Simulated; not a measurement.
AlN: geometry relaxation (part 1 of 2)

The run: geometry relaxation of AlN (P6₃mc, 4 atoms in the cell). Method and program: DFT, HSE06, plane waves, PAW, no spin polarisation (unnamed code).

The structure was built on a prototype by a generator. The geometry comes from this level: r2SCAN. Figures and captions count atoms from 1; the log counts them from 0 in places.

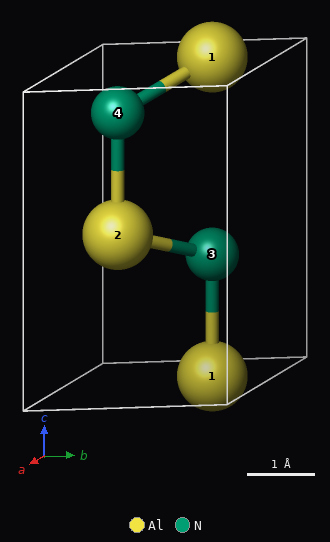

**Figure 1.** The starting structure (ball-and-stick view of the cell of the calculation, seen slightly off an axis; atoms are numbered from 1 in the order of the input).

Summary:

```json
{"quantity": "outcome", "value": "converged"}
{"quantity": "space group (tolerance 0.01 Å)", "value": "P6₃mc (186)"}
{"quantity": "electrons treated", "value": "16"}
{"quantity": "free energy", "value": "−1849.4240 eV"}
{"quantity": "Fermi energy", "value": "9.126 eV"}
{"quantity": "gap on the k-point mesh", "value": "5.62 eV"}
{"quantity": "pressure", "value": "−0.01 GPa"}
{"quantity": "final volume", "value": "41.48 Å³"}
{"quantity": "largest force (length of the vector) at the end", "value": "0.002 eV/Å"}
{"quantity": "final cell", "value": "a = 3.105 Å, b = 3.105 Å, c = 4.968 Å, α = 90.00°, β = 90.00°, γ = 120.00°"}
{"quantity": "hardware", "value": "4 threads of Intel Xeon @ 2.50GHz (Skylake/Cascade Lake), 12 GiB of memory available, shared host"}
{"quantity": "wall time", "value": "36 s (CPU time 2.1 min)"}
{"quantity": "peak memory", "value": "0.93 GiB"}
```

Input file:
```yaml
crystal:
  lattice:
    - [3.1066937601, 0.0, 0.0]
    - [-1.5533468801, 2.6904757181, 0.0]
    - [0.0, 0.0, 4.9785915499]
  atoms:
    - { symbol: Al, position: [0.3333333333, 0.6666666667, -0.0032954728] }
    - { symbol: Al, position: [0.6666666667, 0.3333333333, 0.4967045272] }
    - { symbol: "N", position: [0.3333333333, 0.6666666667, 0.3782954728] }
    - { symbol: "N", position: [0.6666666667, 0.3333333333, 0.8782954728] }
kpoints:
  mp_grid: { grid: [6, 6, 4] }
hamiltonian:
  xc: hse06
scf:
  occupations: { method: fermi_dirac, width: 0.02 }
relax:
  f_tol: 0.005
  cell: {}
output:
  write_density: true
  write_potential: true
  elf: true
  volumetric_format: npy
```

Command:
```bash
dft run input.yaml --threads 4 --pin off --max-ram 7372MiB --backend cpu --events-out ev --progress --plain --runs-dir out
```

Log:
```
Engine: dft, x86_64-unknown-linux-gnu
Pseudopotentials: kind: paw
Pseudopotential: Al, paw, valence charge 3, recommended cutoff 420 eV (normal), Al.paw
Pseudopotential: N, paw, valence charge 5, recommended cutoff 420 eV (normal), N.paw
Functional definition: HSE06
  parameter a = 0.25
  parameter omega = 0.11/bohr
  exchange = pbe_x - a*pbe_x_sr(omega) + a*exact_x_sr(omega)
  correlation = pbe_c
Crystal: 4 atoms, lattice volume = 41.613 Å³
Basis set: ecut = 420 eV, 809 PW (Γ), exchange–correlation on 48×48×72 points (8 copies of the dense FFT grid, shifted against one another)
Bands: 12, of which v1, the nominal top of the filled ones, is band 8 counted from 1 (7 counted from 0)
Symmetry: 12 space group operations
Space group: P63mc (ITA 186), of the structure as read, at distance tolerance 3.5e-5 Å
k-points: 21 of 144 (time reversal used)
Non-local potential: Al, projectors of the file, l = 0: 2, l = 1: 2, l = 2: 1
Non-local potential: N, projectors of the file, l = 0: 2, l = 1: 2, l = 2: 1
PAW form: soft (Blöchl's): semilocal exchange-correlation on the pseudo side does not see the compensation charge
PAW frozen core: Al, regenerated for the run's functional, and the local potential with it (the file was generated under x = pbe(κ = 0.804, μ = 0.2195149727645171), c = pbe(β = 0.06672455060314922))
PAW frozen core: N, regenerated for the run's functional, and the local potential with it (the file was generated under x = pbe(κ = 0.804, μ = 0.2195149727645171), c = pbe(β = 0.06672455060314922))
PAW one-centre angular grid: Al, 110 points (default); XC on 64 Gauss nodes
PAW one-centre angular grid: N, 110 points (default); XC on 64 Gauss nodes
Initial density: superposition of atomic densities (neutral atoms: chi_scale 0, normalization atom), corrected by the library's trained network
Initial wavefunctions: pseudopotential atomic-orbital guess
Functional: x = pbe(κ = 0.804, μ = 0.2195149727645171), c = pbe(β = 0.06672455060314922), warm-up for x = pbe(κ = 0.804, μ = 0.2195149727645171) + 0.25 (exact − pbe) at short range (hse, ω = 0.20786987370883472 Å⁻¹), c = pbe(β = 0.06672455060314922); HSE06 as pw.x's `hse` composes it (authors' and Libxc's form: `xc: wpbeh`)
SCF iter   1: F=—  HF=-1848.481796 eV  |F-HF|=—  |Δ(HF+E_count)|=         —  Δρ=8.92e-4  dr2=1.50e-4  ethr=1.77e-3  ⟨swp⟩=8.8  Hψ=1411  notcnv=0
preconditioner: auto → none  [insulator: Δε(μ)=4.229 eV  Ē_g=13.164 eV  σ=0.020 eV  W_gap=1.00  n_scr=2 (ndim 8)  ℏωp=23.0 eV  f_vac=0.000  D(μ)=0.00/eV (n_scr^D=0)]
SCF iter   2: F=—  HF=-1848.482451 eV  |F-HF|=—  |Δ(HF+E_count)|=   6.55e-4  Δρ=4.61e-4  dr2=4.04e-5  ethr=9.37e-7  ⟨swp⟩=5.0  Hψ=952  notcnv=0  defer=9
iter 3 solved again at ethr=2.04e-8 eV; its pass at ethr=2.53e-7 eV (dr2=3.27e-6 eV) is discarded
SCF iter   3: F=—  HF=-1848.482507 eV  |F-HF|=—  |Δ(HF+E_count)|=   5.60e-5  Δρ=1.71e-4  dr2=3.24e-6  ethr=2.04e-8  ⟨swp⟩=2.5  Hψ=936  notcnv=0
SCF iter   4: F=—  HF=-1848.482522 eV  |F-HF|=—  |Δ(HF+E_count)|=   1.52e-5  Δρ=3.91e-5  dr2=3.53e-7  ethr=2.03e-8  ⟨swp⟩=3.0  Hψ=584  notcnv=0
SCF iter   5: F=—  HF=-1848.482522 eV  |F-HF|=—  |Δ(HF+E_count)|=   1.68e-7  Δρ=8.99e-6  dr2=2.04e-8  ethr=2.21e-9  ⟨swp⟩=3.0  Hψ=465  notcnv=0
SCF iter   6: F=—  HF=-1848.482522 eV  |F-HF|=—  |Δ(HF+E_count)|=   2.34e-9  Δρ=1.56e-6  dr2=9.77e-10  ethr=1.27e-10  ⟨swp⟩=4.0  Hψ=615  notcnv=0
SCF iter   7: F=—  HF=-1848.482522 eV  |F-HF|=—  |Δ(HF+E_count)|=  1.94e-10  Δρ=5.51e-7  dr2=1.01e-10  ethr=6.10e-12  ⟨swp⟩=3.0  Hψ=479  notcnv=0
SCF iter   8: F=-1848.482522 eV  HF=-1848.482522 eV  |F-HF|=9.09e-13  |Δ(HF+E_count)|=  1.25e-11  Δρ=4.94e-8  dr2=7.27e-13  ethr=1.00e-12  ⟨swp⟩=2.8  Hψ=453  notcnv=0
SCF 1 converged in 8 iterations: F = -1848.482522 eV  dr2 = 7.27e-13
  greatest PAW one-centre occupation: 0.788 electrons in one spin orbital (limit 2), on the N atom at site 3 (counted from 0), in its partial waves of l = 0
Initial density: handed on by an earlier stage of this run
Initial wavefunctions: those handed on with the density
Functional: x = pbe(κ = 0.804, μ = 0.2195149727645171) + 0.25 (exact − pbe) at short range (hse, ω = 0.20786987370883472 Å⁻¹), c = pbe(β = 0.06672455060314922); HSE06 as pw.x's `hse` composes it (authors' and Libxc's form: `xc: wpbeh`)
Exchange kernel: α = 0.2500, screened, ω = 0.2079 Å⁻¹, Wigner–Seitz truncation, v(0) = 1043.2921 eV·Å³, q-mesh 6×6×4, nearest image of the exchange supercell L = 18.64 Å, pair-density grid 15×15×24, without the augmentation charges, whose exchange is taken in its separable form by FFT convolution over the k-point mesh (sized by the pseudopotential files, 18×18×36 at the most), smooth part of the exact exchange by density-matrix convolution
Frozen-core exchange: fock
iter 1 solved again at ethr=3.76e-5 eV; its pass at ethr=1.00e-1 eV (dr2=6.01e-3 eV) is discarded
SCF iter   1: F=—  HF=-1849.422089 eV  |F-HF|=—  |Δ(HF+E_count)|=         —  Δρ=6.26e-3  dr2=7.68e-3  ethr=3.76e-5  ⟨swp⟩=5.5  Hψ=1446  notcnv=0
preconditioner: auto → none  [insulator: Δε(μ)=5.549 eV  Ē_g=15.160 eV  σ=0.020 eV  W_gap=1.00  n_scr=2 (ndim 8)  ℏωp=23.0 eV  f_vac=0.000  D(μ)=0.00/eV (n_scr^D=0)]
SCF iter   2: F=—  HF=-1849.419320 eV  |F-HF|=—  |Δ(HF+E_count)|=   2.77e-3  Δρ=2.84e-3  dr2=2.18e-3  ethr=3.76e-5  ⟨swp⟩=2.0  Hψ=504  notcnv=0
SCF iter   3: F=—  HF=-1849.418643 eV  |F-HF|=—  |Δ(HF+E_count)|=   6.77e-4  Δρ=6.87e-5  dr2=4.94e-4  ethr=9.29e-6  ⟨swp⟩=2.0  Hψ=501  notcnv=0
SCF iter   4: F=—  HF=-1849.423788 eV  |F-HF|=—  |Δ(HF+E_count)|=   5.15e-3  Δρ=4.92e-4  dr2=8.58e-5  ethr=7.02e-9  ⟨swp⟩=5.3  Hψ=1094  notcnv=0
SCF iter   5: F=—  HF=-1849.423769 eV  |F-HF|=—  |Δ(HF+E_count)|=   1.92e-5  Δρ=1.39e-4  dr2=1.12e-5  ethr=7.02e-9  ⟨swp⟩=4.6  Hψ=781  notcnv=0
SCF iter   6: F=-1849.423819 eV  HF=-1849.423819 eV  |F-HF|=2.89e-7  |Δ(HF+E_count)|=   4.95e-5  Δρ=6.03e-5  dr2=1.44e-6  ethr=7.02e-9  ⟨swp⟩=4.8  Hψ=770  notcnv=0
SCF 2 stopped early in 6 iterations: F = -1849.423819 eV  dr2 = 1.44e-6
  Residual-converged pass: ⟨swp⟩=3.0  Hψ=543  notcnv=0  max |occ|·‖R‖ = 6.6e-6 eV (tolerance 6.7e-6 eV)  dr2=1.45e-6  dr2_onsite=1.15e-7  max |Δocc| = 0.0e0
hybrid outer 1: dexx = +5.617e-3 eV, tail = 9.48e-6 eV
Exchange kernel: α = 0.2500, screened, ω = 0.2079 Å⁻¹, Wigner–Seitz truncation, v(0) = 1043.2921 eV·Å³, q-mesh 6×6×4, nearest image of the exchange supercell L = 18.64 Å, pair-density grid 15×15×24, without the augmentation charges, whose exchange is taken in its separable form by FFT convolution over the k-point mesh (sized by the pseudopotential files, 18×18×36 at the most), smooth part of the exact exchange by density-matrix convolution
Frozen-core exchange: fock
SCF iter   1: F=—  HF=-1849.423808 eV  |F-HF|=—  |Δ(HF+E_count)|=         —  Δρ=2.25e-5  dr2=1.55e-7  ethr=2.96e-7  ⟨swp⟩=4.8  Hψ=639  notcnv=0
preconditioner: auto → none  [insulator: Δε(μ)=5.599 eV  Ē_g=15.172 eV  σ=0.020 eV  W_gap=1.00  n_scr=2 (ndim 8)  ℏωp=23.0 eV  f_vac=0.000  D(μ)=0.00/eV (n_scr^D=0)]
SCF iter   2: F=—  HF=-1849.423808 eV  |F-HF|=—  |Δ(HF+E_count)|=   4.83e-8  Δρ=8.48e-6  dr2=2.07e-8  ethr=9.18e-10  ⟨swp⟩=3.8  Hψ=627  notcnv=0
SCF iter   3: F=—  HF=-1849.423808 eV  |F-HF|=—  |Δ(HF+E_count)|=   7.23e-8  Δρ=5.18e-6  dr2=6.48e-9  ethr=7.11e-11  ⟨swp⟩=3.9  Hψ=645  notcnv=0
SCF iter   4: F=—  HF=-1849.423808 eV  |F-HF|=—  |Δ(HF+E_count)|=   2.51e-9  Δρ=4.97e-7  dr2=1.67e-10  ethr=3.62e-11  ⟨swp⟩=3.0  Hψ=537  notcnv=0
SCF iter   5: F=—  HF=-1849.423808 eV  |F-HF|=—  |Δ(HF+E_count)|=   1.18e-9  Δρ=4.28e-7  dr2=8.68e-11  ethr=1.00e-12  ⟨swp⟩=4.0  Hψ=661  notcnv=0
SCF iter   6: F=-1849.423808 eV  HF=-1849.423808 eV  |F-HF|=2.27e-13  |Δ(HF+E_count)|=  2.89e-11  Δρ=7.66e-8  dr2=2.61e-12  ethr=1.00e-12  ⟨swp⟩=2.0  Hψ=421  notcnv=0
SCF 3 converged in 6 iterations: F = -1849.423808 eV  dr2 = 2.61e-12
  Residual-converged pass: ⟨swp⟩=3.0  Hψ=587  notcnv=0  max |occ|·‖R‖ = 1.2e-7 eV (tolerance 1.3e-7 eV)  dr2=2.71e-12  dr2_onsite=1.85e-13  max |Δocc| = 0.0e0
hybrid outer 2: dexx = +8.274e-8 eV, tail = 1.45e-9 eV, Δε = 1.62e-3 eV (about 2.63e-5 eV left of the loop's levels), ΔF = 3.22e-4 eV/Å (tail 7.52e-5)
Exchange kernel: α = 0.2500, screened, ω = 0.2079 Å⁻¹, Wigner–Seitz truncation, v(0) = 1043.2921 eV·Å³, q-mesh 6×6×4, nearest image of the exchange supercell L = 18.64 Å, pair-density grid 15×15×24, without the augmentation charges, whose exchange is taken in its separable form by FFT convolution over the k-point mesh (sized by the pseudopotential files, 18×18×36 at the most), smooth part of the exact exchange by density-matrix convolution
Frozen-core exchange: fock
SCF iter   1: F=—  HF=-1849.423808 eV  |F-HF|=—  |Δ(HF+E_count)|=         —  Δρ=1.37e-6  dr2=4.87e-10  ethr=4.53e-11  ⟨swp⟩=8.6  Hψ=968  notcnv=0
SCF iter   2: F=-1849.423808 eV  HF=-1849.423808 eV  |F-HF|=1.07e-11  |Δ(HF+E_count)|=  1.59e-10  Δρ=2.88e-7  dr2=1.64e-11  ethr=2.97e-12  ⟨swp⟩=3.0  Hψ=560  notcnv=0
SCF 4 converged in 2 iterations: F = -1849.423808 eV  dr2 = 1.64e-11
  Residual-converged pass: ⟨swp⟩=3.0  Hψ=587  notcnv=0  max |occ|·‖R‖ = 1.3e-7 eV (tolerance 1.3e-7 eV)  dr2=1.75e-11  dr2_onsite=1.02e-11  max |Δocc| = 0.0e0
hybrid outer 3: dexx = +2.709e-11 eV, tail = 5.42e-11 eV, Δε = 5.19e-6 eV (about 1.16e-6 eV left of the loop's levels), ΔF = 3.22e-6 eV/Å (tail 1.80e-5)
relax step   1: F+E_penalty+E_count = -1849.42380809 eV  Δ(F+E_penalty+E_count) = +0.000e0 eV  max|allowed force component| = 1.033e-2 eV/Å  Δτ_max = 0.0000 Å  P = -0.644 GPa  Ω = 41.613 Å³  (22 SCF iters, accepted)
Crystal: 4 atoms, lattice volume = 41.546 Å³
Exchange kernel: α = 0.2500, screened, ω = 0.2079 Å⁻¹, Wigner–Seitz truncation, v(0) = 1043.2797 eV·Å³, q-mesh 6×6×4, nearest image of the exchange supercell L = 18.64 Å, pair-density grid 15×15×24, without the augmentation charges, whose exchange is taken in its separable form by FFT convolution over the k-point mesh (sized by the pseudopotential files, 18×18×36 at the most), smooth part of the exact exchange by density-matrix convolution
Frozen-core exchange: fock
iter 1 solved again at ethr=1.73e-6 eV; its pass at ethr=1.00e-1 eV (dr2=2.76e-4 eV) is discarded
SCF iter   1: F=—  HF=-1849.424192 eV  |F-HF|=—  |Δ(HF+E_count)|=         —  Δρ=4.96e-4  dr2=1.18e-4  ethr=1.73e-6  ⟨swp⟩=4.7  Hψ=1243  notcnv=0
preconditioner: auto → none  [insulator: Δε(μ)=5.613 eV  Ē_g=15.190 eV  σ=0.020 eV  W_gap=1.00  n_scr=2 (ndim 8)  ℏωp=23.0 eV  f_vac=0.000  D(μ)=0.00/eV (n_scr^D=0)]
iter 2 solved again at ethr=4.57e-8 eV; its pass at ethr=6.69e-7 eV (dr2=7.32e-6 eV) is discarded
SCF iter   2: F=—  HF=-1849.424159 eV  |F-HF|=—  |Δ(HF+E_count)|=   3.33e-5  Δρ=1.63e-4  dr2=1.43e-5  ethr=4.57e-8  ⟨swp⟩=2.6  Hψ=1011  notcnv=0
SCF iter   3: F=—  HF=-1849.424227 eV  |F-HF|=—  |Δ(HF+E_count)|=   6.78e-5  Δρ=1.68e-4  dr2=9.30e-6  ethr=4.57e-8  ⟨swp⟩=4.0  Hψ=641  notcnv=0
SCF iter   4: F=—  HF=-1849.424223 eV  |F-HF|=—  |Δ(HF+E_count)|=   3.34e-6  Δρ=4.30e-5  dr2=7.86e-7  ethr=4.57e-8  ⟨swp⟩=3.0  Hψ=528  notcnv=0
SCF iter   5: F=—  HF=-1849.424223 eV  |F-HF|=—  |Δ(HF+E_count)|=   1.99e-7  Δρ=5.79e-6  dr2=8.84e-8  ethr=3.83e-9  ⟨swp⟩=3.0  Hψ=482  notcnv=0
SCF iter   6: F=—  HF=-1849.424224 eV  |F-HF|=—  |Δ(HF+E_count)|=   6.50e-7  Δρ=1.05e-5  dr2=4.83e-8  ethr=9.32e-11  ⟨swp⟩=4.8  Hψ=759  notcnv=0
SCF iter   7: F=-1849.424224 eV  HF=-1849.424224 eV  |F-HF|=1.21e-9  |Δ(HF+E_count)|=   1.82e-8  Δρ=2.20e-6  dr2=2.64e-9  ethr=9.32e-11  ⟨swp⟩=3.7  Hψ=602  notcnv=0
SCF 5 stopped early in 7 iterations: F = -1849.424224 eV  dr2 = 2.64e-9
  Residual-converged pass: ⟨swp⟩=2.5  Hψ=445  notcnv=0  max |occ|·‖R‖ = 3.6e-6 eV (tolerance 3.6e-6 eV)  dr2=2.59e-9  dr2_onsite=1.50e-10  max |Δocc| = 0.0e0
  greatest PAW one-centre occupation: 0.788 electrons in one spin orbital (limit 2), on the N atom at site 2 (counted from 0), in its partial waves of l = 0
hybrid outer 1: dexx = +7.610e-5 eV, tail = 2.52e-7 eV
Exchange kernel: α = 0.2500, screened, ω = 0.2079 Å⁻¹, Wigner–Seitz truncation, v(0) = 1043.2797 eV·Å³, q-mesh 6×6×4, nearest image of the exchange supercell L = 18.64 Å, pair-density grid 15×15×24, without the augmentation charges, whose exchange is taken in its separable form by FFT convolution over the k-point mesh (sized by the pseudopotential files, 18×18×36 at the most), smooth part of the exact exchange by density-matrix convolution
Frozen-core exchange: fock
SCF iter   1: F=—  HF=-1849.424225 eV  |F-HF|=—  |Δ(HF+E_count)|=         —  Δρ=5.83e-6  dr2=8.20e-9  ethr=7.86e-9  ⟨swp⟩=6.1  Hψ=813  notcnv=0
preconditioner: auto → none  [insulator: Δε(μ)=5.608 eV  Ē_g=15.186 eV  σ=0.020 eV  W_gap=1.00  n_scr=2 (ndim 8)  ℏωp=23.0 eV  f_vac=0.000  D(μ)=0.00/eV (n_scr^D=0)]
SCF iter   2: F=—  HF=-1849.424225 eV  |F-HF|=—  |Δ(HF+E_count)|=  1.71e-10  Δρ=2.33e-6  dr2=8.20e-10  ethr=3.65e-11  ⟨swp⟩=3.0  Hψ=570  notcnv=0
SCF iter   3: F=—  HF=-1849.424225 eV  |F-HF|=—  |Δ(HF+E_count)|=   2.86e-9  Δρ=6.99e-7  dr2=9.40e-11  ethr=3.28e-12  ⟨swp⟩=4.0  Hψ=632  notcnv=0
SCF iter   4: F=-1849.424225 eV  HF=-1849.424225 eV  |F-HF|=2.27e-12  |Δ(HF+E_count)|=  1.68e-11  Δρ=1.54e-7  dr2=7.71e-12  ethr=1.00e-12  ⟨swp⟩=2.0  Hψ=420  notcnv=0
SCF 6 converged in 4 iterations: F = -1849.424225 eV  dr2 = 7.71e-12
  Residual-converged pass: ⟨swp⟩=3.0  Hψ=585  notcnv=0  max |occ|·‖R‖ = 1.3e-7 eV (tolerance 1.3e-7 eV)  dr2=7.40e-12  dr2_onsite=2.33e-13  max |Δocc| = 0.0e0
hybrid outer 2: dexx = +4.159e-9 eV, tail = 1.10e-10 eV, Δε = 1.35e-4 eV (about 2.77e-6 eV left of the loop's levels), ΔF = 1.12e-3 eV/Å (tail 1.11e-4)
relax step   2: F+E_penalty+E_count = -1849.42422515 eV  Δ(F+E_penalty+E_count) = -4.171e-4 eV  max|allowed force component| = 7.438e-3 eV/Å  Δτ_max = 0.0007 Å  P = -0.308 GPa  Ω = 41.546 Å³  energy of the carried Pulay correction = +1.622e-4 eV  (11 SCF iters, accepted)
Crystal: 4 atoms, lattice volume = 41.484 Å³
Exchange kernel: α = 0.2500, screened, ω = 0.2079 Å⁻¹, Wigner–Seitz truncation, v(0) = 1043.2640 eV·Å³, q-mesh 6×6×4, nearest image of the exchange supercell L = 18.63 Å, pair-density grid 15×15×24, without the augmentation charges, whose exchange is taken in its separable form by FFT convolution over the k-point mesh (sized by the pseudopotential files, 18×18×36 at the most), smooth part of the exact exchange by density-matrix convolution
Frozen-core exchange: fock
iter 1 solved again at ethr=1.15e-6 eV; its pass at ethr=1.00e-1 eV (dr2=1.84e-4 eV) is discarded
```
